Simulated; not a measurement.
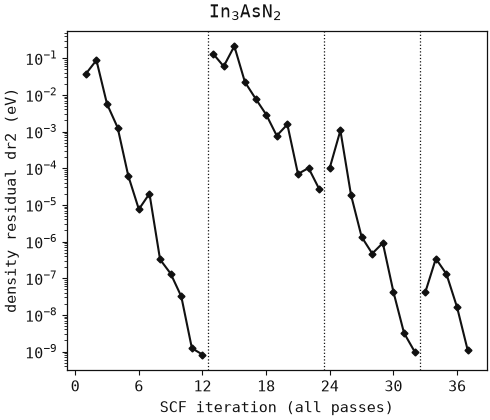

The plot shows the SCF iterations of a calculation: density residual dr2. The run starts with a semilocal functional; after that each stretch between dotted lines is one SCF of the hybrid functional between two exact rebuilds of the exchange operator by the outer loop. The starting density is a sum of atomic densities corrected by a trained network. The program stopped pass 2 early, since the exchange operator was about to change.

In3AsN2 (6 atoms in the cell), run with an electronic-structure code.

```
crystal:
  lattice:
    - [3.7419544511, 0.0, 0.0]
    - [-1.8709772255, 3.2406276145, 0.0]
    - [0.0, 0.0, 9.54038995]
  atoms:
    - { symbol: "N", position: [0.0, 0.0, 0.0209013064] }
    - { symbol: "N", position: [0.3333333333, 0.6666666667, 0.3139428996] }
    - { symbol: As, position: [0.6666666667, 0.3333333333, 0.6564046981] }
    - { symbol: In, position: [0.3333333333, 0.6666666667, 0.0858453288] }
    - { symbol: In, position: [0.6666666667, 0.3333333333, 0.3776379579] }
    - { symbol: In, position: [0.0, 0.0, 0.7952678092] }
kpoints:
  mp_grid: { grid: [6, 6, 2] }
hamiltonian:
  xc: { exchange: pbe, correlation: pbe, exx: { coeff: 0.5, omega: 0.5 } }
scf:
  occupations: { method: fermi_dirac, width: 0.02 }
  n_extra_bands: 5
output:
  forces: true
  stress: true
  eigenvalues: true
```

Launched with:
```bash
dft run input.yaml --threads 4 --pin off --max-ram 4608MiB --backend cpu --events-out ev --progress --plain --runs-dir out
```

Was self-consistency reached?

The run converged; it took 37 iterations in all. There are 4 passes, of 12, 11, 9 and 5 iterations. In pass 1, the residual falls unevenly and jumps up by a factor of two or more twice on the way down. Each pass of the outer loop starts from a smaller residual than the one before, as the exchange operator settles.

Timing: the run behind this (6 atoms in its input) took 1.7 min on 4 threads of Arm Neoverse N1, with a peak memory of 2.3 GiB. The host was shared, so the time is rough. The program was a development build.
